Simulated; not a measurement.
Ta (Pm-3m, No. 221): the end point of a relaxation with DFT, BLYP, plane waves (420 eV) with PAW, scalar-relativistic; the starting structure was generated, so it need not be a known form of this composition.

```cif
data_structure
_symmetry_space_group_name_H-M 'Pm-3m'
_symmetry_Int_Tables_number 221
_cell_length_a 2.7782
_cell_length_b 2.7782
_cell_length_c 2.7782
_cell_angle_alpha 90.000
_cell_angle_beta 90.000
_cell_angle_gamma 90.000
_cell_volume 21.44
loop_
_atom_site_label
_atom_site_type_symbol
_atom_site_symmetry_multiplicity
_atom_site_Wyckoff_symbol
_atom_site_fract_x
_atom_site_fract_y
_atom_site_fract_z
_atom_site_occupancy
Ta1 Ta 1 a 0.00000 0.00000 0.00000 1
```

Question: What will a HAADF-like image along [211] show? The image is simulated as a sum over atoms of Z^1.7, blurred by a 1.08 Å probe (no channelling). The probe carries 15 % of its weight in a tail 2.5 times as wide. Shot noise and the speckle of an amorphous layer were added.

Answer: The columns repeat on a rectangular net of 1.60 × 1.96 Å (plane group p2mm). All columns are alike (Ta). The shortest distance between visible columns is 1.60 Å in projection. Along the beam the structure repeats every 6.81 Å (by the cell; the image doesn't show it).

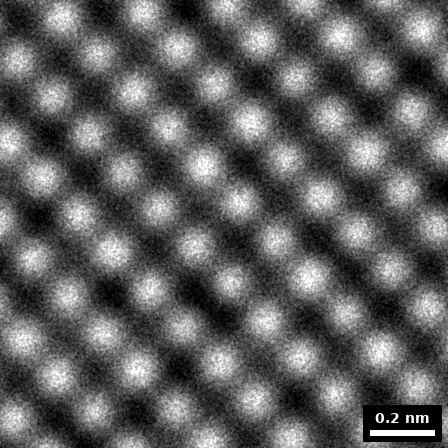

The simulated image.

The BLYP relaxation behind this took 2.1 s (wall time) on 2 threads of Intel Xeon Platinum 8488C (Sapphire Rapids). The host was shared, so the time is rough. The program was a development build.
